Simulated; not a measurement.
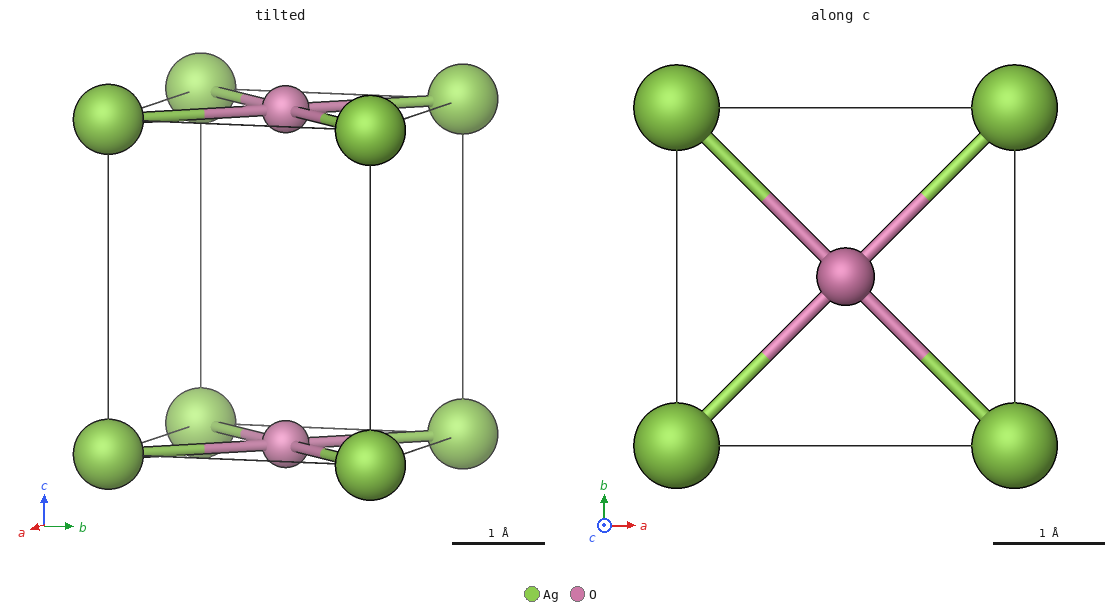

Figure: ball-and-stick view slightly off an axis and along the c axis. The lines enclose the conventional unit cell; boundary atoms appear with their images. Cell: a = 3.05 Å, b = 3.05 Å, c = 3.70 Å, α = 90.00°, β = 90.00°, γ = 90.00°.

The initial geometry was a structure type filled with these elements by a generator (whether the compound takes this form wasn't checked). Earlier steps of the study may have refined or changed the cell and positions. The program was used for an electronic-structure calculation on it.

> Notes on the structure:

The stoichiometry is AgO. It belongs to space group P4/mmm (No. 123) and has a primitive tetragonal lattice. Atoms per cell: 2 (1 Ag, 1 O). Each Ag is bonded to four O in a square planar arrangement at about 2.2 Å. O is linked to four Ag in a square planar arrangement at about 2.2 Å. Not all metal-metal contacts are counted. The bonds build AgO layers parallel to (001).

The numbers come from an electronic-structure code, DFT PBE, scalar-relativistic, plane waves, PAW, using a basis cut at 420 eV, the zone sampled with 18×18×16 points, Gaussian smearing of 0.1 eV, no spin polarisation.

> What does the calculation say: metal or gapped?

A metal: bands cross the Fermi level.

> What charge does Bader's analysis assign to each element?

Ag +0.89 e; O -0.89 e.

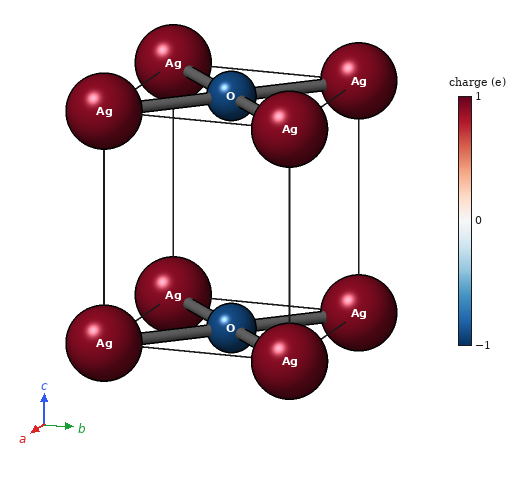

The atoms coloured by those charges. The run's cell of 2 atoms is drawn.

> Does the calculation find this structure at rest?

Yes. All forces vanish to within 0.01 eV/Å. The pressure is 0.0 GPa, close to zero.

Cost: the PBE single point behind this (2 atoms in its input) needed 55 s of wall time on one thread of Intel Xeon Platinum 8259CL (Skylake/Cascade Lake), with a peak memory of 0.67 GiB. Command: `dft run input.yaml --threads 1 --pin off --max-ram 2048MiB --backend cpu --events-out ev --progress --plain --runs-dir out`. The host was shared with other jobs. The program was a development build.
